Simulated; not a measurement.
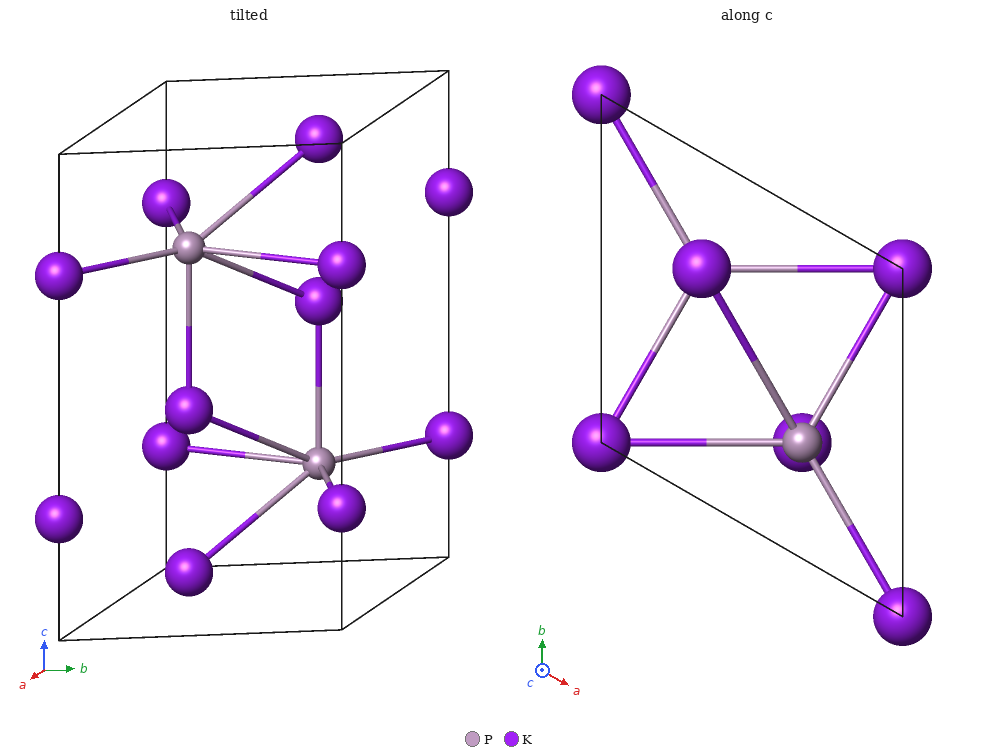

Crystal structure, ball-and-stick style, seen slightly off an axis and along the c axis. Atoms at the boundary of the conventional unit cell (the box) are drawn once for each face, edge or corner they touch. Cell: a = 5.72 Å, b = 5.72 Å, c = 10.15 Å, α = 90.00°, β = 90.00°, γ = 120.00°.

Origin: a generated cell, made by putting these elements into a known structure type (the compound may or may not exist in this form); unrelaxed. A calculation with the program used it as input.

Notes on the structure:

Chemical formula K$_{3}$P. Symmetry: P6_3/mmc (No. 194), primitive hexagonal lattice. It has 8 atoms to the cell (6 K, 2 P). Each P has eleven K at about 3.3 to 3.7 Å. The bonds build a three-dimensional framework.

Level of theory and settings: DFT, PAW plane waves, r2SCAN, plane waves up to 500 eV, a 5×5×3 sampling of the Brillouin zone, cold smearing of 0.079 eV, no spin polarisation.

Classify it as metallic or gapped, with the value.

A semiconductor at this level, with a gap of 0.59 eV on the k-mesh.

What does a Bader analysis give?

K +0.70 e; P -2.11 e.

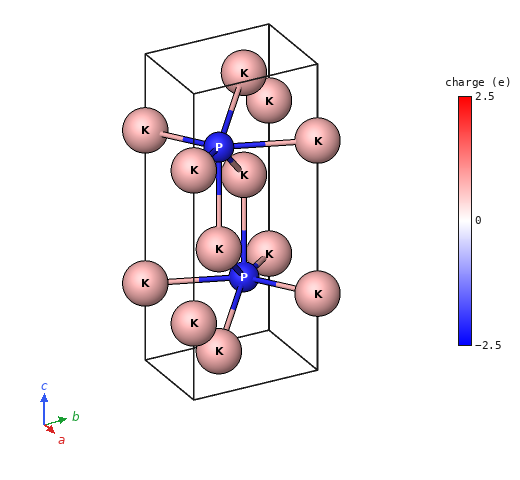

The atoms coloured by those charges. The run's cell of 8 atoms is drawn.

Does this geometry sit at a stationary point of the energy?

No. The largest force is 0.08 eV/Å, on K. The pressure is -0.5 GPa, so the cell would contract.

Timing: the run behind this (8 atoms in its input) needed 92 s on one thread (processor not recorded). The program was a development build.
